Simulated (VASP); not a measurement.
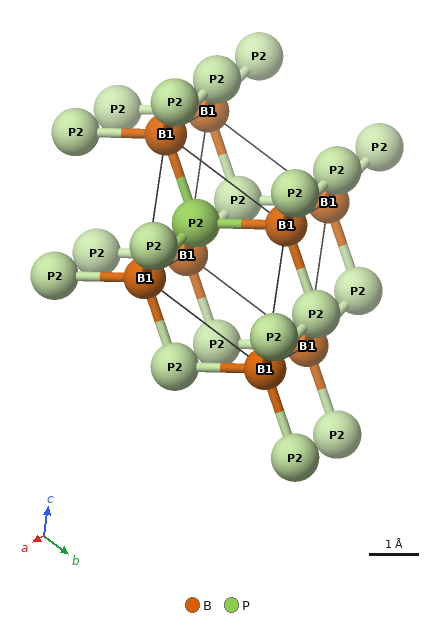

Figure 1. The structure (ball-and-stick view of the reduced cell, seen slightly off an axis; neighbours outside the cell are drawn fainter; atoms are numbered from 1 in the order of the input).

# Run report: BP, band-structure calculation

The run: band-structure calculation of BP (2 atoms in the cell). Method and program: DFT, r2SCAN, plane waves, PAW (VASP 6.6.1).

The structure was built on a prototype by a generator. The geometry comes from this level: r2SCAN (a point of a series of strains). It belongs to a series of runs on one base structure; here: biaxial_xy strain -2.2%.

## OSZICAR
```
N       E                     dE             d eps       ncg     rms          rms(c)
DAV:   1     0.451788367161E+01    0.45179E+01   -0.41510E+03  2244   0.680E+02
DAV:   2    -0.186187272798E+02   -0.23137E+02   -0.21961E+02  2962   0.113E+02
DAV:   3    -0.192132386962E+02   -0.59451E+00   -0.59341E+00  2843   0.160E+01
DAV:   4    -0.192152426084E+02   -0.20039E-02   -0.20037E-02  2597   0.109E+00
DAV:   5    -0.192152518229E+02   -0.92144E-05   -0.92144E-05  2785   0.728E-02    0.845E+00
DAV:   6    -0.173431368928E+02    0.18721E+01   -0.11256E+00  2640   0.572E+00    0.506E+00
DAV:   7    -0.172845853416E+02    0.58552E-01   -0.24766E-01  2690   0.268E+00    0.148E+00
DAV:   8    -0.172813119983E+02    0.32733E-02   -0.17619E-02  2725   0.101E+00    0.177E-01
DAV:   9    -0.172816130014E+02   -0.30100E-03   -0.88192E-04  2647   0.212E-01    0.736E-02
DAV:  10    -0.172816842121E+02   -0.71211E-04   -0.86317E-05  2486   0.675E-02    0.225E-02
DAV:  11    -0.172816838081E+02    0.40400E-06   -0.98173E-06  2774   0.196E-02    0.151E-02
DAV:  12    -0.172816844935E+02   -0.68539E-06   -0.55336E-07  2653   0.529E-03    0.194E-03
DAV:  13    -0.172816846339E+02   -0.14044E-06   -0.15916E-07  1425   0.212E-03    0.174E-03
DAV:  14    -0.172816846179E+02    0.16061E-07   -0.87013E-09  1332   0.675E-04
   1 F= -.17281685E+02 E0= -.17281685E+02  d E =-.215897-111
       N       E                     dE             ncg
DAV:   1     0.120835662939E+04   -0.20197E+04      154
DAV:   2     0.103831001951E+04   -0.17005E+03      215
DAV:   3     0.103441330949E+04   -0.38967E+01      204
DAV:   4     0.103440046118E+04   -0.12848E-01      197
DAV:   5     0.103440041041E+04   -0.50764E-04      181
DAV:   6     0.103440041010E+04   -0.31641E-06      216
DAV:   7     0.103440041010E+04   -0.87562E-09      164
```

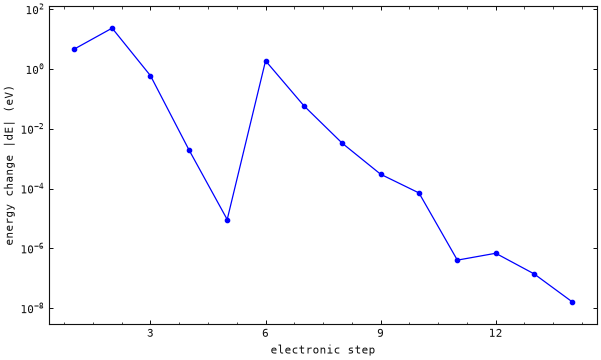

Figure 2. Convergence of the self-consistent field: energy change |dE| against the electronic step. It takes 14 electronic steps. The density is held fixed in the first few steps, and dE rises again when its update begins.

## Parts of OUTCAR
```
k-points           NKPTS =    102   k-points in BZ     NKDIM =    102   number of bands    NBANDS=     11

   NELECT =       8.0000    total number of electrons

   dimension x,y,z NGX =    24 NGY =   24 NGZ =   24
   dimension x,y,z NGXF=    48 NGYF=   48 NGZF=   48

  energy-cutoff  :      520.00
  volume of cell :       22.32
      direct lattice vectors                 reciprocal lattice vectors
     0.000000000  2.218185896  2.268315672    -0.225409422  0.225409422  0.220427873
     2.218185896  0.000000000  2.268315672     0.225409422 -0.225409422  0.220427873
     2.218185896  2.218185896  0.000000000     0.225409422  0.225409422 -0.220427873

 k-points in reciprocal lattice and weights: KPOINTS created by Atomic Simulation Env
   0.00000000  0.00000000  0.00000000       0.001
   0.10000000  0.00000000  0.00000000       0.008
   0.20000000  0.00000000  0.00000000       0.008
   0.30000000  0.00000000  0.00000000       0.008
   0.40000000  0.00000000  0.00000000       0.008
   0.50000000  0.00000000  0.00000000       0.004
   0.10000000  0.10000000  0.00000000       0.002
   0.20000000  0.10000000  0.00000000       0.008
   0.30000000  0.10000000  0.00000000       0.008
   0.40000000  0.10000000  0.00000000       0.008
   0.50000000  0.10000000  0.00000000       0.008
  -0.40000000  0.10000000  0.00000000       0.008
  -0.30000000  0.10000000  0.00000000       0.008
  -0.20000000  0.10000000  0.00000000       0.008
  -0.10000000  0.10000000  0.00000000       0.004
   0.20000000  0.20000000  0.00000000       0.002
   0.30000000  0.20000000  0.00000000       0.008
   0.40000000  0.20000000  0.00000000       0.008
   0.50000000  0.20000000  0.00000000       0.008
  -0.40000000  0.20000000  0.00000000       0.008
  -0.30000000  0.20000000  0.00000000       0.008
  -0.20000000  0.20000000  0.00000000       0.004
   0.30000000  0.30000000  0.00000000       0.002
   0.40000000  0.30000000  0.00000000       0.008
   0.50000000  0.30000000  0.00000000       0.008
  -0.40000000  0.30000000  0.00000000       0.008
  -0.30000000  0.30000000  0.00000000       0.004
   0.40000000  0.40000000  0.00000000       0.002
   0.50000000  0.40000000  0.00000000       0.008
  -0.40000000  0.40000000  0.00000000       0.004
   0.50000000  0.50000000  0.00000000       0.001
   0.10000000  0.00000000  0.10000000       0.004
   0.20000000  0.00000000  0.10000000       0.016
   0.30000000  0.00000000  0.10000000       0.016
   0.40000000 -0.00000000  0.10000000       0.016
   0.50000000  0.00000000  0.10000000       0.016
  -0.40000000  0.00000000  0.10000000       0.016
  -0.30000000  0.00000000  0.10000000       0.016
  -0.20000000  0.00000000  0.10000000       0.016
  -0.10000000  0.00000000  0.10000000       0.008
   0.30000000  0.20000000  0.10000000       0.008
   0.40000000  0.20000000  0.10000000       0.016
   0.50000000  0.20000000  0.10000000       0.016
  -0.40000000  0.20000000  0.10000000       0.016
  -0.30000000  0.20000000  0.10000000       0.016
  -0.20000000  0.20000000  0.10000000       0.016
  -0.10000000  0.20000000  0.10000000       0.008
   0.40000000  0.30000000  0.10000000       0.008
   0.50000000  0.30000000  0.10000000       0.016
  -0.40000000  0.30000000  0.10000000       0.016
  -0.30000000  0.30000000  0.10000000       0.016
  -0.20000000  0.30000000  0.10000000       0.008
   0.50000000  0.40000000  0.10000000       0.008
  -0.40000000  0.40000000  0.10000000       0.016
  -0.30000000  0.40000000  0.10000000       0.008
  -0.40000000  0.50000000  0.10000000       0.004
   0.20000000  0.00000000  0.20000000       0.004
   0.30000000  0.00000000  0.20000000       0.016
   0.40000000  0.00000000  0.20000000       0.016
   0.50000000  0.00000000  0.20000000       0.016
  -0.40000000  0.00000000  0.20000000       0.016
  -0.30000000  0.00000000  0.20000000       0.016
  -0.20000000  0.00000000  0.20000000       0.008
   0.30000000  0.10000000  0.20000000       0.008
   0.40000000  0.10000000  0.20000000       0.016
   0.50000000  0.10000000  0.20000000       0.016
  -0.40000000  0.10000000  0.20000000       0.008
   0.50000000  0.30000000  0.20000000       0.008
  -0.40000000  0.30000000  0.20000000       0.016
  -0.30000000  0.30000000  0.20000000       0.016
  -0.20000000  0.30000000  0.20000000       0.016
  -0.10000000  0.30000000  0.20000000       0.008
  -0.40000000  0.40000000  0.20000000       0.008
  -0.30000000  0.40000000  0.20000000       0.016
  -0.20000000  0.40000000  0.20000000       0.008
  -0.30000000  0.50000000  0.20000000       0.004
   0.30000000  0.00000000  0.30000000       0.004
   0.40000000  0.00000000  0.30000000       0.016
   0.50000000  0.00000000  0.30000000       0.016
  -0.40000000  0.00000000  0.30000000       0.016
  -0.30000000  0.00000000  0.30000000       0.008
   0.40000000  0.10000000  0.30000000       0.008
   0.50000000  0.10000000  0.30000000       0.016
  -0.40000000  0.10000000  0.30000000       0.016
  -0.30000000  0.10000000  0.30000000       0.016
  -0.20000000  0.10000000  0.30000000       0.008
  -0.30000000  0.40000000  0.30000000       0.008
  -0.20000000  0.40000000  0.30000000       0.016
  -0.10000000  0.40000000  0.30000000       0.008
  -0.20000000  0.50000000  0.30000000       0.004
   0.40000000  0.00000000  0.40000000       0.004
   0.50000000  0.00000000  0.40000000       0.016
  -0.40000000  0.00000000  0.40000000       0.008
   0.50000000  0.10000000  0.40000000       0.008
  -0.40000000  0.10000000  0.40000000       0.016
  -0.30000000  0.10000000  0.40000000       0.008
  -0.40000000  0.20000000  0.40000000       0.008
  -0.30000000  0.20000000  0.40000000       0.008
  -0.10000000  0.50000000  0.40000000       0.004
   0.50000000  0.00000000  0.50000000       0.002
  -0.40000000  0.10000000  0.50000000       0.004
  -0.30000000  0.20000000  0.50000000       0.004

 E-fermi :   8.1801

 k-point     1 :       0.0000    0.0000    0.0000
  band No.  band energies     occupation
      1      -8.7454      2.00000
      2       7.7786      2.00000
      3       8.0233      2.00000
      4       8.0233      2.00000
      5      11.6133      0.00000
      6      11.6133      0.00000
      7      11.7477      0.00000
      8      16.6837      0.00000
      9      20.3827      0.00000
     10      20.7090      0.00000
     11      21.0401      0.00000

 k-point     2 :       0.1000    0.0000    0.0000
  band No.  band energies     occupation
      1      -8.5488      2.00000
      2       6.5293      2.00000
      3       7.5356      2.00000
      4       7.7084      2.00000
      5      12.0634      0.00000
      6      12.0709      0.00000
      7      12.2760      0.00000
      8      17.1765      0.00000
      9      19.7384      0.00000
     10      20.2827      0.00000
     11      21.3227      0.00000

 k-point     3 :       0.2000    0.0000    0.0000
  band No.  band energies     occupation
      1      -7.9662      2.00000
      2       4.0024      2.00000
      3       6.8946      2.00000
      4       7.1179      2.00000
      5      12.4564      0.00000
      6      12.8927      0.00000
      7      12.9546      0.00000
      8      18.2819      0.00000
      9      19.2484      0.00000
     10      19.5550      0.00000
     11      22.2079      0.00000

 k-point     4 :       0.3000    0.0000    0.0000
  band No.  band energies     occupation
      1      -7.0274      2.00000
      2       1.4401      2.00000
      3       6.3353      2.00000
      4       6.6079      2.00000
      5      12.4202      0.00000
      6      13.2120      0.00000
      7      13.2852      0.00000
      8      19.0625      0.00000
      9      20.0838      0.00000
     10      20.1018      0.00000
     11      22.5385      0.00000

 k-point     5 :       0.4000    0.0000    0.0000
  band No.  band energies     occupation
      1      -5.8471      2.00000
      2      -0.7714      2.00000
      3       5.9791      2.00000
      4       6.2882      2.00000
      5      12.2999      0.00000
      6      13.0906      0.00000
      7      13.2104      0.00000
      8      19.1180      0.00000
      9      21.9121      0.00000
     10      22.0870      0.00000
     11      23.5835      0.00000

 [... the levels of 96 k-points are left out ...]

 k-point   102 :      -0.3000    0.2000    0.5000
  band No.  band energies     occupation
      1      -2.9808      2.00000
      2      -0.8985      2.00000
      3       1.8912      2.00000
      4       2.0831      2.00000
      5      12.7245      0.00000
      6      13.6267      0.00000
      7      16.6964      0.00000
      8      17.2033      0.00000
      9      22.4869      0.00000
     10      25.9943      0.00000
     11      26.4097      0.00000

  Total        1.3880813      1.3880813      0.4233490      0.0000000      0.0000000     -0.0000000
  in kB       99.6313727     99.6313727     30.3864359      0.0000000      0.0000000     -0.0000000
  external PRESSURE =      76.5497271 kB  Pullay stress =       0.0000000 kB

 POSITION                                       TOTAL-FORCE (eV/Angst)
 -----------------------------------------------------------------------------------
      0.00000      0.00000      0.00000        -0.000000     -0.000000     -0.000000
      1.10909      1.10909      1.13416         0.000000      0.000000      0.000000
 -----------------------------------------------------------------------------------
    total drift:                                0.000000      0.000000      0.000000

  FREE ENERGIE OF THE ION-ELECTRON SYSTEM (eV)
  ---------------------------------------------------
  free  energy   TOTEN  =       -17.2816846179 eV

  energy  without entropy=      -17.2816846179  energy(sigma->0) =      -17.28168462
```

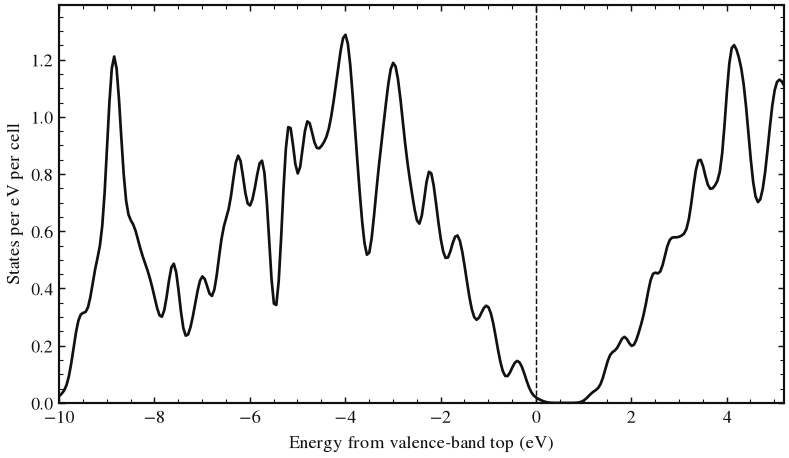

Figure 3. Density of states (the curve is built from the levels of the k mesh with Gaussians 0.3 eV wide, which also blur the band edges), with energies from the valence-band top. There is a gap of 1.20 eV on the k-point mesh. Small ripples come from the finite k-point mesh.

The run was set up as follows.

## INCAR
```
ENCUT = 520.000000
SIGMA = 0.010000
EDIFF = 1.00e-07
ALGO = Normal
METAGGA = R2SCAN
PREC = Accurate
IBRION = -1
ISIF = 2
ISMEAR = 0
NBANDS = 11
NELM = 120
NSW = 0
LASPH = .TRUE.
LCHARG = .FALSE.
LWAVE = .FALSE.
LREAL = .FALSE.
```

## KPOINTS
```
KPOINTS created by Atomic Simulation Environment
0
Gamma
10 10 10
0 0 0
```

## KPOINTS_OPT
```
special points
7
Reciprocal
0.0000000000 0.0000000000 0.0000000000 1
-0.5000000000 -0.5000000000 0.0000000000 1
-0.3750000000 -0.3750000000 0.2500000000 1
-0.3750000000 0.0000000000 0.3750000000 1
0.0000000000 0.0000000000 0.5000000000 1
-0.5000000000 -0.2500000000 0.2500000000 1
0.0000000000 0.4000000000 0.4000000000 1
```

## POSCAR
```
B  P
 1.0000000000000000
     0.0000000000000000    2.2181858960000000    2.2683156724000000
     2.2181858960000000    0.0000000000000000    2.2683156724000000
     2.2181858960000000    2.2181858960000000    0.0000000000000000
 B   P
   1   1
Cartesian
  0.0000000000000000  0.0000000000000000  0.0000000000000000
  1.1090929480000000  1.1090929480000000  1.1341578362000000
```

Launch command:
```bash
mpirun -np 1 vasp_std
```

## Key numbers

```tsv
quantity	value
outcome	converged
space group (tolerance 0.01 Å)	I-4m2 (119)
electrons treated	8
free energy	−17.2817 eV
Fermi energy	8.180 eV
band gap	1.20 eV
pressure	7.65 GPa
largest force (length of the vector)	under 0.001 eV/Å
hardware	1 CPU thread, shared host
wall time	26 s
peak memory	0.16 GiB
```

Hardware used: one MPI rank of Intel Xeon 6975P-C. The machine was shared with other jobs.
